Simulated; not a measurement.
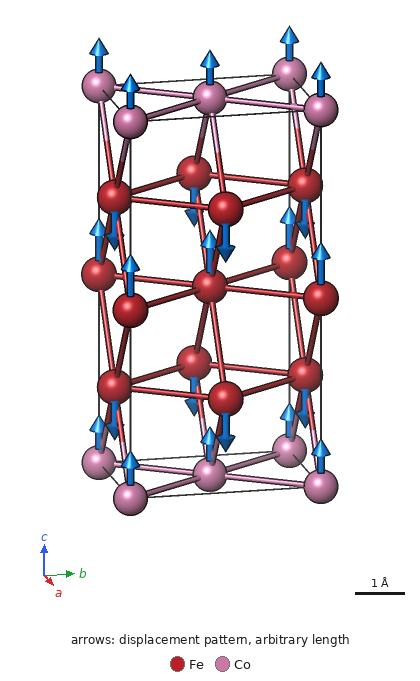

Phonons of a crystal of Fe₃Co (a generated structure), at the zone centre. The optical levels lie at 109, 111, 147, 149, 167, 198, 225, 235, 306 cm⁻¹. One mode is drawn. The blue arrows give the relative displacements of the atoms. The picture is a ball-and-stick view of the conventional cell (2 times the calculation's cell), seen slightly off an axis. Lengths and directions refer to the drawn axes.

Method: DFT PBE, scalar-relativistic, plane waves, PAW. Settings: plane-wave cutoff 420 eV; k-point mesh 20 × 20 × 6; occupations gaussian; smearing width 0.2 eV; collinear spin.

The frequencies depend somewhat on the k-mesh and the smearing.

### To which level does it belong?

The level at 306 cm⁻¹. This is the B₁u mode, the highest optical level, infrared-active by symmetry. The Fe (2d) and Co sublattices move against the Fe (4l) sublattice, along c; the kinetic energy is shared as Fe 80 %, Co 20 %. The crystal is a metal, so free carriers screen the infrared response.

The PBE phonon run behind this needed 4.5 min of wall time on 4 threads of Intel Xeon 6975P-C (Granite Rapids), with a peak memory of 4.6 GiB. Launch command: `dft run input.yaml --threads 4 --pin off --max-ram 8192MiB --backend cpu --events-out ev --progress --plain --runs-dir out`. The host was shared with other jobs. The program was a development build.
